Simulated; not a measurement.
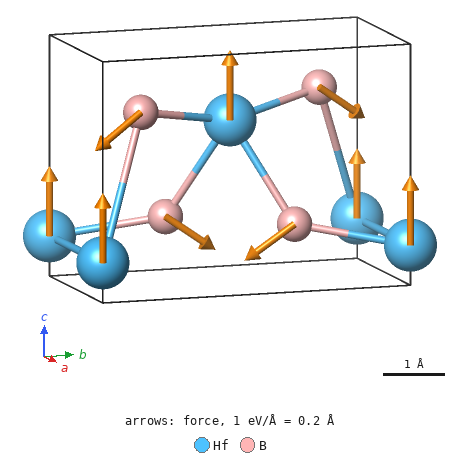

Starting geometry of solid HfB2 (built on the random type) (coarse preliminary run) with the computed forces as orange arrows. Style: ball-and-stick. Shown: the cell of the calculation, slightly off an axis.

Case: random cell with space group Pnn2 (No. 34).

Level of theory: DFT PBE, scalar-relativistic, plane waves, PAW. Set-up: plane-wave cutoff 420 eV; k-point mesh 6 × 4 × 4; occupations gaussian; smearing width 0.1 eV; no spin polarisation; cell and atoms relaxed; force threshold 0.04 eV/Å; at most 70 steps.

Is this structure relaxed? If not, where do the atoms go?

Answer. It isn't relaxed: the largest force vector, on Hf atoms, is 5.88 eV/Å. The final displacements follow the starting forces only in part (cosine between the two patterns 0.82). After 8 accepted moves (10 points after the start) the energy has fallen by 12.142 eV per cell of the calculation. Largest force component: 5.9 eV/Å at the start, 0.00011 eV/Å at the end. The pressure goes from 62.85 to 0.15 GPa. At 2 points the geometry stayed and the basis and grid were re-selected for the new cell (energy shift of 76.6 meV per cell of the calculation at most each time). The largest moves relative to the cell, 0.82 Å, are those of B atoms. Largest moves by element: B 0.82 Å, Hf 0.27 Å. The volume changes by +21.5 %, with a 2.767 → 3.112 Å (+12.5 %), b 5.386 → 4.862 Å (−9.7 %), c 4.060 → 4.859 Å (+19.7 %). Among the contacts that change: B–Hf 3.672 → 2.552 Å, B–B 2.267 → 1.556 Å, B–Hf 1.953 → 2.553 Å, B–Hf 2.036 → 2.551 Å. New near contacts form: B–B (2.27 → 1.56 Å), B–Hf (3.67 → 2.55 Å). Among the angles between lasting bonds that change: Hf–B–Hf 132.0° → 95.3°, Hf–B–Hf 120.6° → 144.5°, Hf–B–Hf 104.6° → 95.3°. The space group (tolerance 0.01 Å) goes from Pnn2 (No. 34) to I4/mmm (No. 139). The run took roughly 3 core-minutes on a shared host.

Limits of the set-up: the k-point mesh may be coarse for a cell with partly filled bands.
